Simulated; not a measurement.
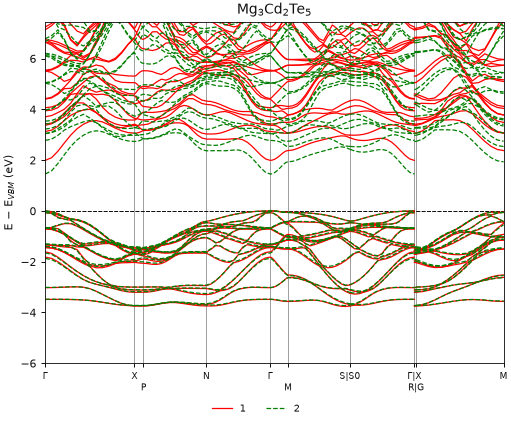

Band structures of Mg3Cd2Te5, space group I-4m2 (No. 119), 10 atoms in the cell, by two methods on the same cell. Each is counted from its own valence-band top.

Q: Which curve is which? The methods: PBE, r2SCAN.

A: 1 is r2SCAN; 2 is PBE. r2SCAN gives a gap of 1.99 eV along the path and PBE gives a gap of 1.45 eV along the path.

Settings. r2SCAN: DFT r2SCAN, scalar-relativistic, plane waves, PAW, no spin polarisation, 8×8×8 k mesh, 500 eV cutoff, Gaussian smearing of 0.02 eV. PBE: DFT PBE, scalar-relativistic, plane waves, PAW, no spin polarisation, 8×8×8 k mesh, 420 eV cutoff, Gaussian smearing of 0.02 eV.

The structure is an invented one, so it need not be a known or stable phase. Spin-orbit coupling is left out, which matters for Te.

Wall time of the runs with 10 atoms in the input: PBE single point, 5.2 min; r2SCAN single point, 7.1 min. They ran on 4 threads of Intel Xeon at 2.7 GHz. Each time covers all that its run computed. The hosts were shared, so the times are rough. The program was a development build.
